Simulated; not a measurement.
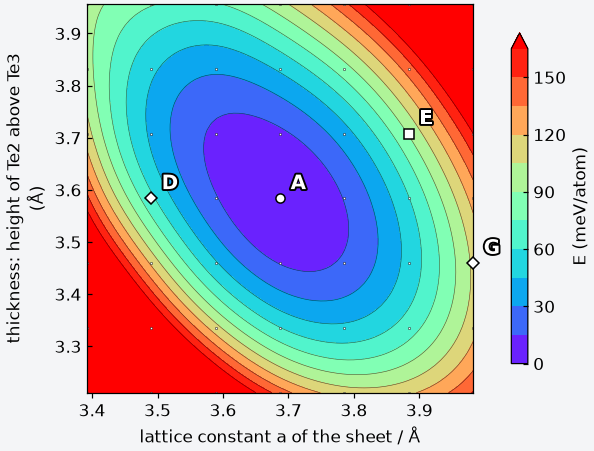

A two-dimensional sheet of TiTe₂ of the 1H type (3 atoms in the cell). 
- The lattice constant and the thickness of a sheet are varied, nothing relaxed.
- Coordinates scanned: (1) lattice constant a of the sheet (both vectors scaled alike); (2) thickness: height of Te2 above Te3, all heights scaled alike.
- The scan uses a 7 × 7 grid.
- Points are written as (first, second).
- Energies: meV/atom, counted from the lowest grid point.
- These are results of DFT PBE+D3(BJ), scalar-relativistic, plane waves, PAW, not measurements. Settings: cutoff 420 eV, k-mesh 12×12×1, gaussian smearing 0.01 eV, no spin polarisation.

In the figure: filled contours, dots at the grid points, one colour for all values above the top of the scale, lettered points. Between grid points the surface is interpolated.

> What kind of point is each of A, D, E: minimum, saddle, maximum or slope?

A: minimum; D: on a slope; E: on a slope. (In these two coordinates alone; a stationary point may lie a little off the grid point.)

> Rank the lettered points by energy, lowest first.

A (0 meV/atom), D (64 meV/atom), E (91 meV/atom), G (108 meV/atom).

Time and hardware: the run behind this (3 atoms in its input) took 8 min of wall time on one thread of AMD EPYC 9R14 (Zen 4). Command: `dft run input.yaml --threads 1 --pin off --max-ram 3072MiB --backend cpu --events-out ev --progress --plain --runs-dir out`. The host was shared, so the time is rough. The program was a development build.
